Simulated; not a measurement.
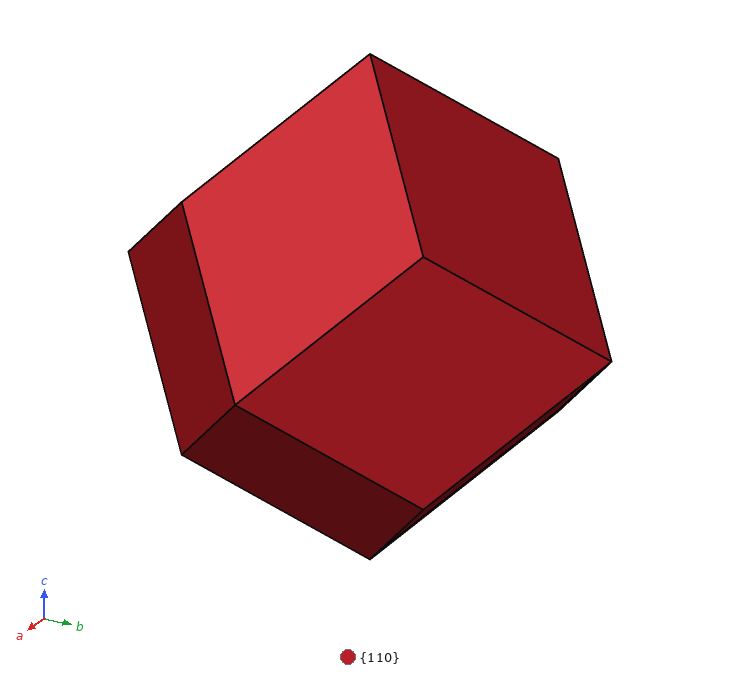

Si, space group Im-3m (No. 229), a = 3.043 Å, b = 3.043 Å, c = 3.043 Å, α = 90.00°, β = 90.00°, γ = 90.00°. Crystal habit computed by the BFDH rule (growth rate of a face proportional to 1/d, systematic absences taken into account). This is a geometric estimate, not an energy calculation. Origin: coordinates from a relaxation with DFT, LDA (PW92), plane waves (420 eV) with PAW, scalar-relativistic; the starting structure was generated, so it need not be a known form of this composition. Forms under 0.4 % of the area are left out.

Q: Describe the habit.

A: It is roughly equant (blocky). Widths along a, b and c stand as 1.00 : 1.00 : 1.00.

Q: List the forms with their spacings and shares.

A:
```csv
form,faces,d (Å),share of area (%)
{110},12,2.152,100.0
```

Time and hardware: the run behind this took 1.9 s on 2 threads (processor not recorded). The program was a development build.
